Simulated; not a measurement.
# Ta$_{2}$N$_{3}$: single-point calculation

System: Ta$_{2}$N$_{3}$ (P-3m1, 5 atoms in the cell).
Method: DFT r2SCAN, scalar-relativistic, plane waves, PAW, spin-polarised.

The structure was built on a prototype by a generator; it need not be a known phase. It belongs to a series of runs on one base structure; here: A-type sesquioxide type (P-3m1, No. 164). Figures and captions count atoms from 1; the log counts them from 0 in places.

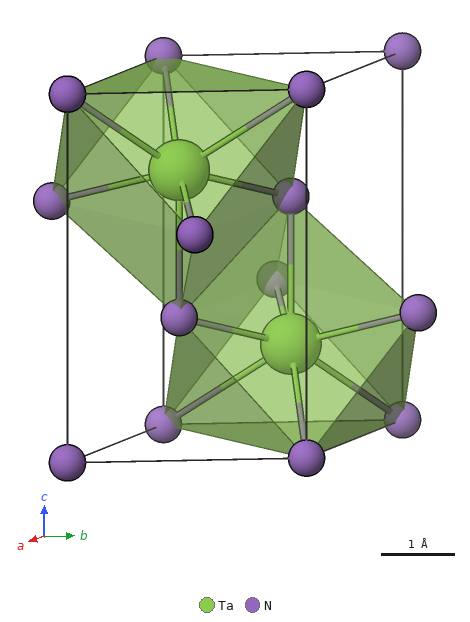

**Figure 1.** The input geometry (polyhedral view of the cell of the calculation, seen slightly off an axis; polyhedra are completed across the faces of the cell).

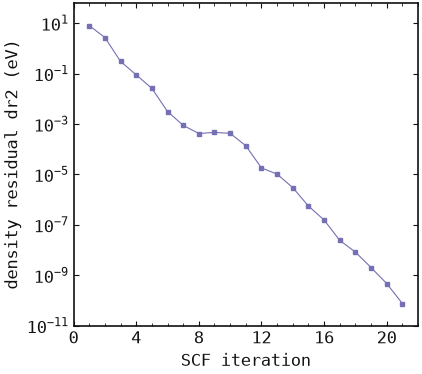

**Figure 2.** Convergence of the self-consistent field: density residual dr2 against the SCF iteration. The residual falls almost steadily, with no more than small rises.

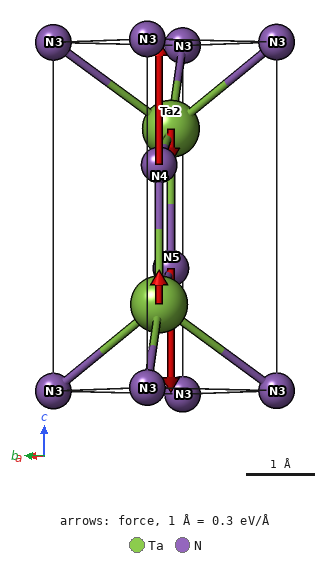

**Figure 3.** Forces on the atoms as red arrows (ball-and-stick view of the cell of the calculation, seen at an oblique angle; atoms are numbered from 1 in the order of the input). The largest act on N4, N5 (0.56 eV/Å). The geometry is not a stationary point of this energy.

These pictures come from the run below.

The input
```yaml
crystal:
  lattice:
    - [3.3240912575, 0.0, 0.0]
    - [-1.6620456288, 2.8787474735, 0.0]
    - [0.0, 0.0, 5.1717460428]
  atoms:
    - { symbol: Ta, position: [0.3333333333, 0.6666666667, 0.245], spin: 1.0 }
    - { symbol: Ta, position: [0.6666666667, 0.3333333333, 0.755], spin: 1.0 }
    - { symbol: "N", position: [0.0, 0.0, 0.0] }
    - { symbol: "N", position: [0.3333333333, 0.6666666667, 0.645] }
    - { symbol: "N", position: [0.6666666667, 0.3333333333, 0.355] }
basis:
  ecutwfc: 500
kpoints:
  mp_grid: { grid: [6, 6, 4] }
hamiltonian:
  xc: r2scan
scf:
  occupations: { method: gaussian, width: 0.1 }
  lower_state_search: "off"
output:
  forces: true
  stress: true
  eigenvalues: true
  populations: true
magnetization:
  spin_polarized: true
```

Command:
```bash
dft run input.yaml --threads 1 --pin off --max-ram 2560MiB --backend cpu --events-out ev --progress --plain --runs-dir out
```

What the program printed
```
Engine: dft, x86_64-unknown-linux-gnu
Pseudopotentials: kind: paw
Pseudopotential: Ta, paw, valence charge 13, recommended cutoff 500 eV (meta_gga), Ta.paw
Pseudopotential: N, paw, valence charge 5, recommended cutoff 500 eV (meta_gga), N.paw
Functional definition: r2SCAN
  parameter k0 = 0.174
  parameter k1 = 0.065
  parameter a1 = 4.9479
  exchange = r2scan_x(k0 = k0, k1 = k1, a1 = a1)
  correlation = r2scan_c
Crystal: 5 atoms, lattice volume = 49.490 Å³
Basis set: ecut = 500 eV, 1243 PW (Γ), exchange–correlation on 100×100×160 points (64 copies of the dense FFT grid, shifted against one another)
Bands: 27, of which v1, the nominal top of the filled ones, is band 21 counted from 1 (20 counted from 0)
Symmetry: 12 space group operations
Space group: P-3m1 (ITA 164), of the structure as read, at distance tolerance 3.7e-5 Å
Magnetic group: BNS 164.85 (UNI 1315), of the structure as read, at distance tolerance 3.7e-5 Å
k-points: 24 of 144
Non-local potential: Ta, projectors of the file, l = 0: 3, l = 1: 2, l = 2: 2, l = 3: 1
Non-local potential: N, projectors of the file, l = 0: 2, l = 1: 2, l = 2: 1
PAW form: soft (Blöchl's): semilocal exchange-correlation on the pseudo side does not see the compensation charge
PAW frozen core: Ta, regenerated for the run's functional (the file was generated under x = pbe(κ = 0.804, μ = 0.2195149727645171), c = pbe(β = 0.06672455060314922))
PAW frozen core: N, regenerated for the run's functional (the file was generated under x = pbe(κ = 0.804, μ = 0.2195149727645171), c = pbe(β = 0.06672455060314922))
PAW one-centre angular grid: Ta, 590 points (default); XC on 160 Gauss nodes
PAW one-centre angular grid: N, 302 points (default); XC on 160 Gauss nodes
Initial density: superposition of atomic densities (chi_scale 0.1, normalization cell, long waves kept (reshape's long-wave potential 0.02 eV rms))
Starting moments: Σ|m| = 2 μB on 2 of 5 sites
Initial wavefunctions: pseudopotential atomic-orbital guess
Functional: x = r2scan, c = r2scan; τ floored in thin density (d = 2e-4 eV/Å³)
SCF iter   1: F=-21043.544214 eV  HF=-21048.423989 eV  |F-HF|=4.88e0  |Δ(HF+E_count)|=         —  Δρ=7.05e-2 (↑7.05e-2 ↓6.70e-2)  dr2=7.99e0  dr2_τ=3.99e-1  dr2_m=4.87e-1  M=0.614 μB ∫|m|=0.691 μB  β_m=0.30  ethr=3.10e-3  ⟨swp⟩=6.0  Hψ=5954  notcnv=0
preconditioner: auto → Kerker (q_TF=auto, 2.644 Å⁻¹)  [metal: Δε(μ)=0.050 eV  Ē_g=12.084 eV  σ=0.100 eV  W_gap=0.28  n_scr=22 (ndim 8)  ℏωp=26.4 eV  f_vac=0.000  D(μ)=2.19/eV (n_scr^D=22)]
spin=Collinear: Kerker preconditioning applied to the charge; magnetization (m = ρ↑ − ρ↓) channel mixes plain (no charge-response kernel on spin).
SCF iter   2: F=-21046.439656 eV  HF=-21047.605157 eV  |F-HF|=1.17e0  |Δ(HF+E_count)|=   8.19e-1  Δρ=4.28e-2 (↑4.28e-2 ↓4.28e-2)  dr2=2.69e0  dr2_τ=3.73e-2  dr2_m=2.43e-1  M=0.594 μB ∫|m|=0.662 μB  β_m=0.30  ethr=3.10e-3  ⟨swp⟩=2.2  Hψ=2710  notcnv=0  defer=80  κ⁻¹=1.0e0(r=1)
SCF iter   3: F=-21047.567341 eV  HF=-21047.412085 eV  |F-HF|=1.55e-1  |Δ(HF+E_count)|=   1.93e-1  Δρ=2.65e-2 (↑2.01e-2 ↓2.65e-2)  dr2=3.02e-1  dr2_τ=3.41e-2  dr2_m=1.25e-1  M=0.554 μB ∫|m|=0.625 μB  β_m=0.30  ethr=3.10e-3  ⟨swp⟩=2.2  Hψ=2250  notcnv=0  defer=80  κ⁻¹=3.4e-3(r=2)
SCF iter   4: F=-21047.571539 eV  HF=-21047.562861 eV  |F-HF|=8.68e-3  |Δ(HF+E_count)|=   1.51e-1  Δρ=1.37e-2 (↑1.36e-2 ↓1.37e-2)  dr2=8.88e-2  dr2_τ=2.56e-3  dr2_m=6.88e-2  M=0.514 μB ∫|m|=0.575 μB  β_m=0.30  ethr=7.37e-4  ⟨swp⟩=2.7  Hψ=2493  notcnv=0  defer=81  κ⁻¹=5.6e-4(r=3)
SCF iter   5: F=-21047.592256 eV  HF=-21047.579543 eV  |F-HF|=1.27e-2  |Δ(HF+E_count)|=   1.67e-2  Δρ=1.03e-2 (↑9.67e-3 ↓1.03e-2)  dr2=2.59e-2  dr2_τ=1.85e-3  dr2_m=3.84e-2  M=0.469 μB ∫|m|=0.524 μB  β_m=0.30  ethr=2.16e-4  ⟨swp⟩=2.0  Hψ=2251  notcnv=0  defer=81  κ⁻¹=2.9e-4(r=4)
SCF iter   6: F=-21047.605975 eV  HF=-21047.592201 eV  |F-HF|=1.38e-2  |Δ(HF+E_count)|=   1.27e-2  Δρ=7.19e-3 (↑7.16e-3 ↓7.19e-3)  dr2=3.12e-3  dr2_τ=5.95e-4  dr2_m=2.25e-2  M=0.425 μB ∫|m|=0.476 μB  β_m=0.30  ethr=6.33e-5  ⟨swp⟩=2.0  Hψ=1814  notcnv=0  defer=81  κ⁻¹=6.3e-5(r=5)
SCF iter   7: F=-21047.608482 eV  HF=-21047.599859 eV  |F-HF|=8.62e-3  |Δ(HF+E_count)|=   7.66e-3  Δρ=5.60e-3 (↑5.47e-3 ↓5.60e-3)  dr2=8.80e-4  dr2_τ=2.39e-4  dr2_m=1.36e-2  M=0.384 μB ∫|m|=0.432 μB  β_m=0.72  ethr=7.60e-6  ⟨swp⟩=2.0  Hψ=2074  notcnv=0  defer=81
Mixer restart at iter 7: flushing history
spin-set hold released at iteration 7 (site moments contracting): the magnetisation degrees of freedom join the quasi-Newton model from the next iteration; the mixer history was flushed
SCF iter   8: F=-21047.612493 eV  HF=-21047.609737 eV  |F-HF|=2.76e-3  |Δ(HF+E_count)|=   9.88e-3  Δρ=2.91e-3 (↑2.78e-3 ↓2.91e-3)  dr2=4.17e-4  dr2_τ=1.94e-4  dr2_m=3.54e-3  M=0.303 μB ∫|m|=0.340 μB  β_m=1.20  ethr=2.15e-6  ⟨swp⟩=2.9  Hψ=2820  notcnv=0  defer=81  κ⁻¹=1.0e0(r=1)
SCF iter   9: F=-21047.617393 eV  HF=-21047.615962 eV  |F-HF|=1.43e-3  |Δ(HF+E_count)|=   6.23e-3  Δρ=1.19e-3 (↑1.06e-3 ↓1.19e-3)  dr2=4.64e-4  dr2_τ=6.52e-5  dr2_m=4.52e-4  M=0.163 μB ∫|m|=0.182 μB  β_m=1.20  ethr=1.02e-6  ⟨swp⟩=3.0  Hψ=2758  notcnv=0  defer=81  κ⁻¹=3.5e-2(r=2)
SCF iter  10: F=-21047.618978 eV  HF=-21047.618294 eV  |F-HF|=6.84e-4  |Δ(HF+E_count)|=   2.33e-3  Δρ=6.40e-4 (↑5.69e-4 ↓6.40e-4)  dr2=4.24e-4  dr2_τ=1.09e-5  dr2_m=7.08e-5  M=0.082 μB ∫|m|=0.091 μB  β_m=1.20  ethr=1.02e-6  ⟨swp⟩=2.2  Hψ=2552  notcnv=0  defer=81  κ⁻¹=7.2e-3(r=3)
SCF iter  11: F=-21047.619453 eV  HF=-21047.619341 eV  |F-HF|=1.12e-4  |Δ(HF+E_count)|=   1.05e-3  Δρ=3.37e-4 (↑2.91e-4 ↓3.37e-4)  dr2=1.37e-4  dr2_τ=3.06e-6  dr2_m=2.06e-5  M=0.036 μB ∫|m|=0.041 μB  β_m=0.30  ethr=1.02e-6  ⟨swp⟩=2.0  Hψ=2331  notcnv=0  defer=81  κ⁻¹=2.3e-3(r=4)
SCF iter  12: F=-21047.619565 eV  HF=-21047.619527 eV  |F-HF|=3.75e-5  |Δ(HF+E_count)|=   1.86e-4  Δρ=2.21e-4 (↑1.76e-4 ↓2.21e-4)  dr2=1.80e-5  dr2_τ=5.84e-7  dr2_m=1.49e-5  M=-0.003 μB ∫|m|=0.007 μB  β_m=0.39  ethr=3.35e-7  ⟨swp⟩=2.2  Hψ=2427  notcnv=0  defer=81  κ⁻¹=7.8e-4(r=5)
SCF iter  13: F=-21047.619577 eV  HF=-21047.619574 eV  |F-HF|=2.62e-6  |Δ(HF+E_count)|=   4.71e-5  Δρ=1.12e-4 (↑7.86e-5 ↓1.12e-4)  dr2=1.02e-5  dr2_τ=1.48e-7  dr2_m=3.37e-6  M=-0.003 μB ∫|m|=0.004 μB  β_m=1.20  ethr=4.39e-8  ⟨swp⟩=2.1  Hψ=1992  notcnv=0  defer=81  κ⁻¹=3.5e-4(r=6)
SCF iter  14: F=-21047.619583 eV  HF=-21047.619584 eV  |F-HF|=1.07e-6  |Δ(HF+E_count)|=   9.40e-6  Δρ=3.42e-5 (↑3.30e-5 ↓3.42e-5)  dr2=2.98e-6  dr2_τ=4.14e-8  dr2_m=2.00e-7  M=-0.004 μB ∫|m|=0.004 μB  β_m=1.20  ethr=2.48e-8  ⟨swp⟩=2.0  Hψ=2115  notcnv=0  defer=81  κ⁻¹=9.2e-5(r=7)
SCF iter  15: F=-21047.619585 eV  HF=-21047.619584 eV  |F-HF|=1.31e-6  |Δ(HF+E_count)|=   1.24e-8  Δρ=1.58e-5 (↑1.21e-5 ↓1.58e-5)  dr2=5.55e-7  dr2_τ=4.82e-9  dr2_m=8.10e-9  M=-0.001 μB ∫|m|=0.001 μB  β_m=1.20  ethr=7.27e-9  ⟨swp⟩=2.0  Hψ=2106  notcnv=0  defer=81  κ⁻¹=3.0e-5(r=8)
SCF iter  16: F=-21047.619585 eV  HF=-21047.619585 eV  |F-HF|=6.62e-7  |Δ(HF+E_count)|=   9.27e-7  Δρ=1.04e-5 (↑1.04e-5 ↓9.11e-6)  dr2=1.55e-7  dr2_τ=2.58e-9  dr2_m=1.04e-8  M=0.001 μB ∫|m|=0.001 μB  β_m=1.20  ethr=1.35e-9  ⟨swp⟩=2.0  Hψ=2117  notcnv=0  defer=81  κ⁻¹=1.9e-5(r=8)
iter 17 did not close the SCF: its close was put off for a magnetic moment that had not settled (scf_convergence_deferred on its scf_iter line)
SCF iter  17: F=-21047.619585 eV  HF=-21047.619585 eV  |F-HF|=2.58e-8  |Δ(HF+E_count)|=   7.04e-7  Δρ=6.03e-6 (↑6.03e-6 ↓5.32e-6)  dr2=2.41e-8  dr2_τ=1.25e-9  dr2_m=5.53e-9  M=0.001 μB ∫|m|=0.001 μB  β_m=1.20  ethr=2.44e-10  ⟨swp⟩=10.6  Hψ=5506  notcnv=0  κ⁻¹=3.1e-5(r=8)
iter 18 did not close the SCF: its close was put off for a magnetic moment that had not settled (scf_convergence_deferred on its scf_iter line)
SCF iter  18: F=-21047.619585 eV  HF=-21047.619585 eV  |F-HF|=2.66e-8  |Δ(HF+E_count)|=   2.53e-8  Δρ=2.84e-6 (↑2.84e-6 ↓2.55e-6)  dr2=8.24e-9  dr2_τ=1.81e-10  dr2_m=2.71e-10  M=0.000 μB ∫|m|=0.000 μB  β_m=1.20  ethr=5.89e-11  ⟨swp⟩=2.1  Hψ=4323  notcnv=0  κ⁻¹=1.8e-5(r=8)
iter 19 did not close the SCF: its close was put off for a magnetic moment that had not settled (scf_convergence_deferred on its scf_iter line)
SCF iter  19: F=-21047.619585 eV  HF=-21047.619585 eV  |F-HF|=3.99e-8  |Δ(HF+E_count)|=   1.30e-8  Δρ=1.87e-6 (↑1.87e-6 ↓1.48e-6)  dr2=2.02e-9  dr2_τ=8.94e-11  dr2_m=3.96e-10  M=-0.000 μB ∫|m|=0.000 μB  β_m=0.73  ethr=2.01e-11  ⟨swp⟩=2.0  Hψ=3835  notcnv=0  κ⁻¹=3.7e-6(r=8)
iter 20 did not close the SCF: its close was put off for a magnetic moment that had not settled (scf_convergence_deferred on its scf_iter line)
SCF iter  20: F=-21047.619585 eV  HF=-21047.619585 eV  |F-HF|=4.73e-9  |Δ(HF+E_count)|=   3.76e-8  Δρ=8.98e-7 (↑8.98e-7 ↓6.69e-7)  dr2=4.65e-10  dr2_τ=1.08e-11  dr2_m=1.14e-10  M=-0.000 μB ∫|m|=0.000 μB  β_m=1.20  ethr=4.92e-12  ⟨swp⟩=1.0  Hψ=3711  notcnv=0  κ⁻¹=2.4e-5(r=8)
SCF iter  21: F=-21047.619585 eV  HF=-21047.619585 eV  |F-HF|=5.82e-10  |Δ(HF+E_count)|=   4.46e-9  Δρ=3.65e-7 (↑3.25e-7 ↓3.65e-7)  dr2=7.53e-11  dr2_τ=3.88e-12  dr2_m=1.85e-11  M=0.000 μB ∫|m|=0.000 μB  ethr=1.14e-12  ⟨swp⟩=1.0  Hψ=3906  notcnv=0
WARN: the starting moments were not kept: the SCF closed with an absolute magnetisation of 3.7e-5 μB, where they sum to 2 μB in size (2 sites). That is at most 0.1 of that sum. Measured as dr2_m measures the in/out step, that magnetisation stands 1.4e-10 eV from none, at or under the dr2_threshold of 1.0e-7 eV: it is no larger than a step whose dr2_m would equal this threshold. The system may hold no moment; this SCF shows only that its start led to no more than that. To try another start: raise the starting moments (crystal.atoms[].spin, magnetization.per_species, magnetization.initial_magnetization, or on a non-collinear deck that types none of these the spinor_matrix: blocks that start its atoms; where the total moment is fixed, keep their sum and leave initial_magnetization as it is; typed ones take the place of any that the run laid by itself, positive ones on a crystal's lanthanoids without a Hubbard term where scf.initial_density.shell_occupations: [] is typed) or, if the notice of its spin-set hold's release reads "site moments contracting" or "site moments show no strong build", lengthen the hold (scf.mixing.spin_hold: { on: { confirm: 4 } }). Each may lead to a state that holds a moment. A second SCF, from the converged charge density, with the starting moments and any scf.initial_density.shell_occupations laid on it anew, would have followed, and was not run: the deck does not ask for one (magnetization.retry_lost_moments is false, the default). To let it run, set magnetization.retry_lost_moments: true and run the deck again, where that key's refused combinations let it; where memory then withholds it, that run's warning says so.
SCF 1 converged in 21 iterations: F = -21047.619585 eV  dr2 = 7.53e-11
  greatest PAW one-centre occupation: 0.998 electrons in one spin orbital (limit 2), on the Ta atom at site 1 (counted from 0), in its partial waves of l = 0
this state was not tested for a lower state beside it, because the mixer in use, unlike msr1, does not test its closes by its own steps (another_mixer; see scf.mixing.algorithm and scf.lower_state_search)
SCF converged after 21 iterations
Magnetization: 0.0000 μB (20.5000 up, 20.5000 down)
Absolute magnetization: 0.0000 μB (∫|ρ↑−ρ↓|, with the PAW one-centre terms)
Spin contamination: 0.0000 ħ² per cell (⟨S²⟩ above its minimum at these occupations)
Per-site moments (μB) at R_I (Å): [(6.325973626626045e-6, 0.8257042917303845), (6.325973626621812e-6, 0.8257042917303845), (-1.4196258538451714e-6, 0.9486316527540433), (1.8021600486107345e-6, 0.8257042917303845), (1.8021600486482523e-6, 0.8257042917303845)]
Free energy (F): -21047.619585 eV
Harris-Foulkes:  -21047.619585 eV  (|F-HF|=5.82e-10)
Internal energy: -21047.607084 eV  (E = F + TS)
E sigma→0 (E₀):  -21047.613335 eV
Entropy (-TS):   -0.012501 eV (-2.500 meV/atom)
Fermi energy:    19.879001 eV
--- Per-component energies (eV) ---
  E_band       = -134.486612
  E_kinetic    = 1144.232784
  E_local      = -1458.466013  (includes V_loc(G=0)·N_el)
  E_nonlocal   = 167.469919
  E_hartree    = 491.199769
  E_xc         = -593.501265
  E_vxc        = -704.456630  (∫ρ·V_xc dr)
  E_paw        = -17234.571194  (= ΣΔE_a)
  E_vpaw       = -302.153974  (= ΣTr[D̂ρ^β])
  E_aug_tail   = 0.000210  (compensation charges beyond the density's cutoff)
  E_vtau       = 36.487528  (kinetic-family band-sum trace: ∫τ·v_τ [+ j·A + Jᵃ·Aᵃ] dr)
  E_ewald      = -3562.370040
  E_core_change = -1.601254  (= ΣΔE_core)
  E_smearing   = -0.012501  (= −TS)
  E_closure    = 0.000000  (closes the sum)
  Σ components = -21047.619585   (vs F -21047.619585, Δ=0.00e0)
--- Forces (eV/Å), atoms counted from 1 ---
  atom   1  Ta    -0.00000000    -0.00000000     0.15810701
  atom   2  Ta     0.00000000     0.00000000    -0.15810701
  atom   3  N      0.00000000    -0.00000000     0.00000000
  atom   4  N     -0.00000000    -0.00000000     0.55778639
  atom   5  N      0.00000000     0.00000000    -0.55778639
  max |Σ_I F_I| component: 2.31e-17 eV/Å
--- Stress (GPa, compression-positive) ---
       26.548088       0.000000       0.000000
        0.000000      26.548088      -0.000000
        0.000000      -0.000000      26.020667
  P = ⅓ Tr σ = 26.3723 GPa (263.723 kbar)
--- Band table (eV; the first three rows and the last of 48) ---
  k-point 0 ↑: bands = ["-51.6773", "-51.6373", "-18.0832", "-17.4733", "-17.4733", "-17.4334", "-17.3789", "-17.3789", "0.0110", "2.6070", "4.0586", "11.9510", "11.9510", "12.1133", "12.1133", "12.3306", "13.8777", "16.5531", "16.5531", "18.0138", "18.6569", "18.6569", "20.1196", "22.4239", "22.4239", "23.5645", "24.7185"]
  k-point 1 ↑: bands = ["-51.6715", "-51.6432", "-17.9945", "-17.5332", "-17.4598", "-17.4598", "-17.3925", "-17.3925", "0.3528", "2.1592", "4.2442", "11.3337", "11.3755", "11.3755", "12.7559", "12.7559", "14.9228", "16.5231", "16.5231", "17.1456", "19.1880", "19.1880", "20.7370", "21.5292", "21.5292", "24.4366", "25.7425"]
  k-point 2 ↑: bands = ["-51.6584", "-51.6563", "-17.8021", "-17.7366", "-17.4323", "-17.4323", "-17.4201", "-17.4201", "1.1383", "1.2936", "4.4114", "10.7122", "11.1310", "11.1310", "13.0425", "13.0425", "15.9166", "16.1411", "16.6493", "16.6493", "19.6450", "19.6450", "20.7688", "20.7688", "21.4037", "24.8045", "26.3643"]
  k-point 23 ↓: bands = ["-51.6368", "-51.6368", "-17.9443", "-17.9443", "-17.6989", "-17.6697", "-17.5157", "-17.5157", "2.9326", "2.9326", "3.1260", "10.7495", "10.7495", "11.6799", "13.8636", "14.5228", "14.5228", "15.7704", "15.7704", "16.1867", "19.6122", "20.7671", "22.7325", "22.7325", "23.6485", "24.8259", "24.8259"]
--- Löwdin populations: 5 sites ---
  site symbol       q [e]    m [muB]
     0     Ta     11.7595     0.0000
     1     Ta     11.7595     0.0000
     2      N      5.8885    -0.0000
     3      N      5.7138     0.0000
     4      N      5.7138     0.0000
  spilling = 0.004022 (of n_electrons = 41.000000)
```

Results in brief

| quantity | value |
| --- | --- |
| outcome | converged |
| space group (tolerance 0.01 Å) | P-3m1 (164) |
| electrons treated | 41 |
| free energy | −21047.6196 eV |
| Fermi energy | 19.879 eV |
| gap on the k-point mesh | none (metallic) |
| net moment of the cell | 0.00 μB |
| integrated absolute moment | 0.00 μB |
| pressure | 26.37 GPa |
| largest force (length of the vector) | 0.558 eV/Å |
| hardware | 1 thread of Intel Xeon (Granite Rapids), 192 GiB of memory available, shared host |
| wall time | 11 s |
| peak memory | 0.49 GiB |

The electronic state found may not be the lowest one. Warnings of the run: starting moments were lost or changed; no lower state was ruled out. Spin–orbit coupling is left out, which matters for Ta. The cell is under a pressure of 26 GPa at this level, so it is not at its volume of zero pressure.
